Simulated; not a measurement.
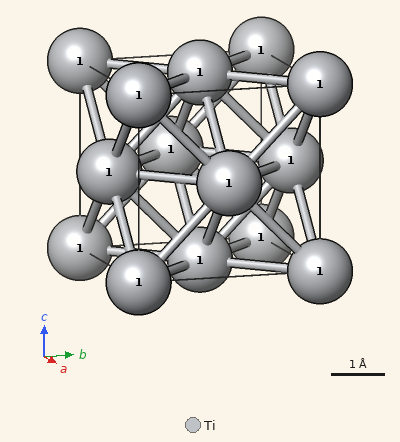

Figure 1. The structure (ball-and-stick view of the cell 4 times as large as that of the calculation, set on its symmetry axes, seen slightly off an axis; atoms are numbered from 1 in the order of the input). Near neighbours in the crystal (not all of them lie inside the picture): Ti has 12 Ti at 2.59 Å.

Single-point calculation, with input and output: Ti

- system: Ti (Fm-3m, 1 atom in the cell)
- method: DFT, PBE, PAW with the program's default frozen-core files, scalar-relativistic, no spin polarisation

Its volume is 0.70 times that of the source entry. It belongs to a series of runs on one base structure; here: volume scaled by 0.701, to set the pressure. Figures and captions count atoms from 1; the log counts them from 0 in places.

The program's output:
```
Engine: dft, aarch64-unknown-linux-gnu
Pseudopotentials: kind: paw
Pseudopotential: Ti, paw, valence charge 12, recommended cutoff 420 eV (normal), Ti.paw
Functional definition: PBE
  parameter kappa = 0.804
  parameter beta = 0.06672455060314922
  exchange = pbe_x(kappa = kappa, mu = beta*pi^2/3)
  correlation = pbe_c(beta = beta)
Crystal: 1 atoms, lattice volume = 12.215 Å³
Basis set: ecut = 420 eV, 259 PW (Γ), exchange–correlation on 36×36×36 points (8 copies of the dense FFT grid, shifted against one another)
Bands: 10, of which v1, the nominal top of the filled ones, is band 6 counted from 1 (5 counted from 0)
Symmetry: 48 space group operations
Space group: Fm-3m (ITA 225), of the structure as read, at distance tolerance 2.3e-5 Å
k-points: 195 of 5832
Non-local potential: Ti, projectors of the file, l = 0: 3, l = 1: 2, l = 2: 3, l = 3: 1
PAW form: soft (Blöchl's): semilocal exchange-correlation on the pseudo side does not see the compensation charge
PAW one-centre angular grid: Ti, 590 points (default); XC on 64 Gauss nodes
Initial density: superposition of atomic densities (neutral atoms: chi_scale 0, normalization atom), corrected by the library's trained network
Initial wavefunctions: pseudopotential atomic-orbital guess
Functional: x = pbe(κ = 0.804, μ = 0.2195149727645171), c = pbe(β = 0.06672455060314922)
SCF iter   1: F=—  HF=-2498.781639 eV  |F-HF|=—  |Δ(HF+E_count)|=         —  Δρ=6.26e-3  dr2=2.67e-3  ethr=1.77e-3  ⟨swp⟩=4.4  Hψ=10087  notcnv=0
preconditioner: auto → none  [metal: Δε(μ)=0.002 eV  Ē_g=23.902 eV  σ=0.100 eV  W_gap=0.00  n_scr=0 (ndim 8)  ℏωp=33.6 eV  f_vac=0.000  D(μ)=1.08/eV (n_scr^D=14)]
SCF iter   2: F=—  HF=-2498.780982 eV  |F-HF|=—  |Δ(HF+E_count)|=   6.56e-4  Δρ=2.75e-3  dr2=2.32e-4  ethr=2.22e-5  ⟨swp⟩=1.2  Hψ=3685  notcnv=0
SCF iter   3: F=—  HF=-2498.781040 eV  |F-HF|=—  |Δ(HF+E_count)|=   5.81e-5  Δρ=9.97e-4  dr2=3.45e-5  ethr=1.93e-6  ⟨swp⟩=2.9  Hψ=3091  notcnv=0
SCF iter   4: F=—  HF=-2498.781058 eV  |F-HF|=—  |Δ(HF+E_count)|=   1.76e-5  Δρ=7.20e-5  dr2=3.26e-7  ethr=2.88e-7  ⟨swp⟩=2.0  Hψ=2335  notcnv=0
iter 5 did not close the SCF: its close was put off for the readings that it lacked (scf_convergence_deferred on its scf_iter line)
SCF iter   5: F=-2498.781058 eV  HF=-2498.781058 eV  |F-HF|=4.72e-10  |Δ(HF+E_count)|=   7.03e-8  Δρ=4.34e-6  dr2=8.93e-10  ethr=2.72e-9  ⟨swp⟩=2.1  Hψ=2236  notcnv=0
SCF iter   6: F=-2498.781058 eV  HF=-2498.781058 eV  |F-HF|=8.19e-12  |Δ(HF+E_count)|=  1.05e-10  Δρ=6.39e-7  dr2=1.36e-11  ethr=7.44e-12  ⟨swp⟩=1.0  Hψ=5858  notcnv=0
SCF 1 converged in 6 iterations: F = -2498.781058 eV  dr2 = 1.36e-11
  greatest PAW one-centre occupation: 0.999 electrons in one spin orbital (limit 2), on the Ti atom at site 0 (counted from 0), in its partial waves of l = 0
SCF converged after 6 iterations
Free energy (F): -2498.781058 eV
Harris-Foulkes:  -2498.781058 eV  (|F-HF|=8.19e-12)
Internal energy: -2498.745455 eV  (E = F + TS)
E sigma→0 (E₀):  -2498.763256 eV
Entropy (-TS):   -0.035603 eV (-35.603 meV/atom)
Fermi energy:    19.785266 eV
--- Per-component energies (eV) ---
  E_band       = -75.847770
  E_kinetic    = 284.146802
  E_local      = -615.161685  (includes V_loc(G=0)·N_el)
  E_nonlocal   = 10.136734
  E_hartree    = 273.091485
  E_xc         = -100.705204
  E_vxc        = -126.354677  (∫ρ·V_xc dr)
  E_paw        = -1049.994618  (= ΣΔE_a)
  E_vpaw       = -174.798020  (= ΣTr[D̂ρ^β])
  E_aug_tail   = 0.000118  (compensation charges beyond the density's cutoff)
  E_ewald      = -1300.259088
  E_smearing   = -0.035603  (= −TS)
  E_closure    = 0.000000  (closes the sum)
  Σ components = -2498.781058   (vs F -2498.781058, Δ=0.00e0)
--- Forces (eV/Å), atoms counted from 1 ---
  atom   1  Ti    -0.00000000    -0.00000000    -0.00000000
  max |Σ_I F_I| component: 4.01e-32 eV/Å
--- Stress (GPa, compression-positive) ---
       67.657660       0.000000       0.000000
       -0.000000      67.657660      -0.000000
        0.000000       0.000000      67.657660
  P = ⅓ Tr σ = 67.6577 GPa (676.577 kbar)
--- Band table (eV; the first three rows and the last of 195) ---
  k-point 0: bands = ["-36.5120", "-11.6467", "-11.6467", "-11.6467", "13.2932", "20.7532", "20.7532", "20.7532", "23.3654", "23.3654"]
  k-point 1: bands = ["-36.4980", "-11.7109", "-11.6539", "-11.6539", "13.4352", "20.6538", "20.8107", "20.8107", "23.3212", "23.3212"]
  k-point 2: bands = ["-36.4574", "-11.8939", "-11.6747", "-11.6747", "13.8432", "20.3927", "20.9600", "20.9600", "23.2206", "23.2206"]
  k-point 194: bands = ["-35.8696", "-13.0101", "-12.8105", "-12.3630", "17.1857", "18.7795", "19.8163", "22.8304", "25.5877", "31.3678"]
```

This output came from the following input.

Input:
```yaml
crystal:
  lattice:
    - [0.0, 1.8278926141, 1.8278926141]
    - [1.8278926141, 0.0, 1.8278926141]
    - [1.8278926141, 1.8278926141, 0.0]
  atoms:
    - { symbol: Ti, position: [0.0, 0.0, 0.0] }
kpoints:
  mp_grid: { grid: [18, 18, 18] }
scf:
  occupations: { method: fermi_dirac, width: 0.1 }
hamiltonian:
  xc: pbe
  pseudopotentials: { kind: paw }
output:
  forces: true
  stress: true
  eigenvalues: true
```

Command:
```bash
dft run input.yaml --threads 1 --pin off --max-ram 3584MiB --backend cpu --events-out ev --progress --plain --runs-dir out
```

Key numbers:

- outcome: converged
- space group (tolerance 0.01 Å): Fm-3m (225)
- electrons treated: 12
- free energy: −2498.7811 eV
- Fermi energy: 19.785 eV
- pressure: 67.66 GPa
- largest force (length of the vector): under 0.001 eV/Å
- hardware: 1 thread of Arm Neoverse V1, 24 GiB of memory available, shared host
- wall time: 1.8 s
- peak memory: 0.29 GiB

The cell is under a pressure of 68 GPa at this level, so it is not at its volume of zero pressure.
